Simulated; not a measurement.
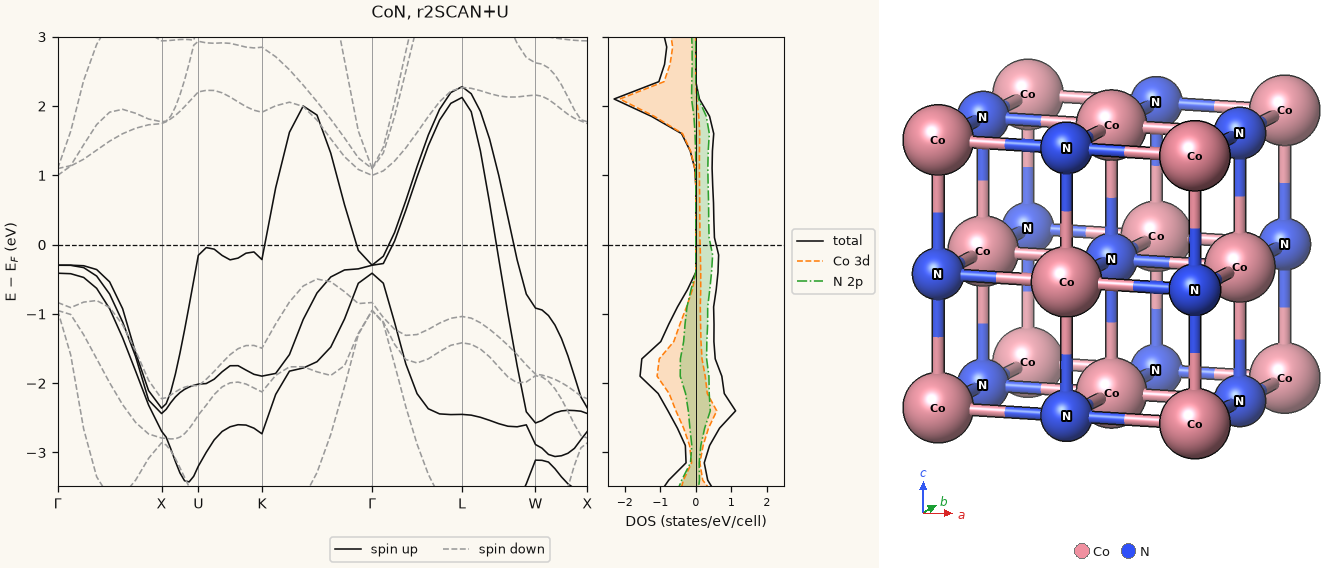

Band structure and density of states of CoN, space group Fm-3m, 2 atoms in the cell, beside the structure. Computed with an electronic-structure code: DFT with r2SCAN, PAW plane waves, Ueff = 2.88 eV on Co d, spin-polarised, 10×10×10 k mesh, 500 eV cutoff, Fermi-Dirac smearing of 0.071 eV. Energies are counted from the Fermi level. The path runs straight from each named point to the next. The partial curves are projected on Löwdin-orthogonalised atomic shells. Spin-down states are drawn negative.

A half-metal: spin-up bands cross the Fermi level, while the spin-down bands leave a gap of 1.50 eV along the path around it. The cell's moment is 2.0 μB, a whole number as a half-metal requires. At Γ the nearest levels lie 0.30 eV below and 1.00 eV above the Fermi level. The density of states at the Fermi level is about 0.58 per eV and cell (mean within 0.25 eV), or 0.29 per atom. By projected weight, the states within 0.3 eV of the Fermi level are N 2p (75 %) and Co 3d (20 %).

The structure was built from a prototype or by substitution, so it need not be a known phase.

Timing: the run behind this (2 atoms in its input) took 2 min of wall time on one thread (processor not recorded). The program was a development build.
